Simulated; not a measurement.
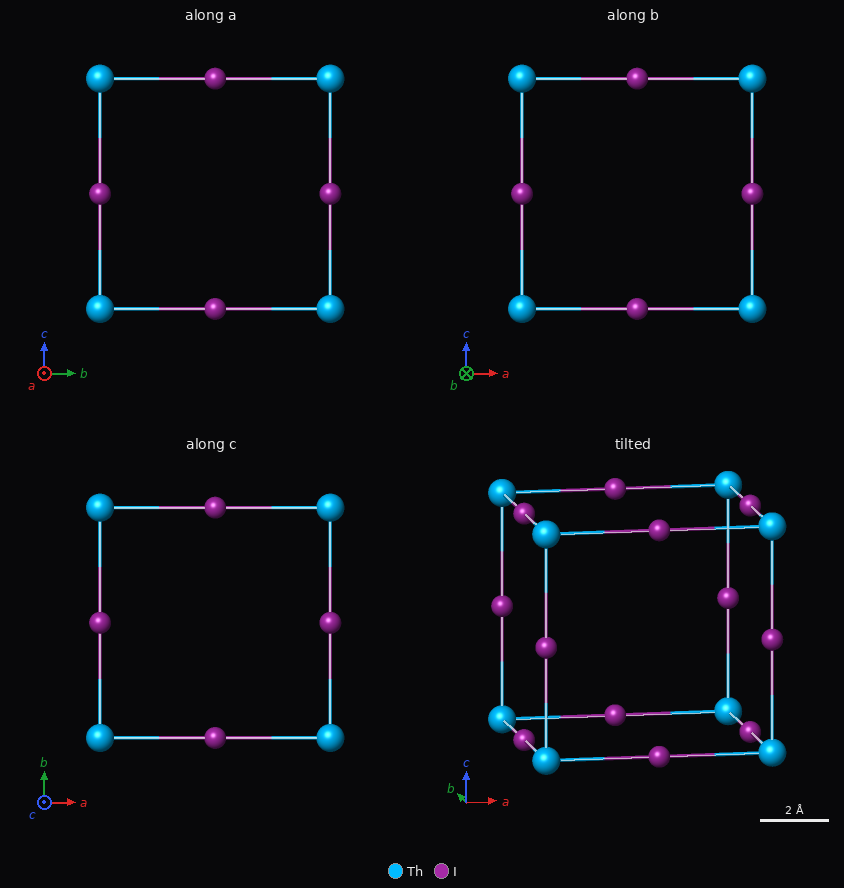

We look at a ball-and-stick model of the crystal along the a axis, along the b axis, along the c axis and slightly off an axis. Atoms at the boundary of the conventional unit cell (the box) are drawn once for each face, edge or corner they touch.

Lattice parameters: a = 6.819 Å, b = 6.819 Å, c = 6.819 Å, α = 90.00°, β = 90.00°, γ = 90.00°.

Question: Reconstruct the structure as a table of Wyckoff sites.

Answer: Space group Pm-3m (No. 221).
| atom | site | x | y | z |
| --- | --- | --- | --- | --- |
| Th | 1a | 0.0000 | 0.0000 | 0.0000 |
| I | 3d | 0.5000 | 0.0000 | 0.0000 |

It derives from a structure type filled with these elements by a generator (whether the compound takes this form wasn't checked). Earlier steps of the study may have refined or changed the cell and positions. The program was used for an electronic-structure calculation on it.

The PBEsol single point behind this (4 atoms in its input) took 5.3 s (wall time) on 4 threads of Arm Neoverse N1, with a peak memory of 0.74 GiB. The host was shared, and the program was a development build.
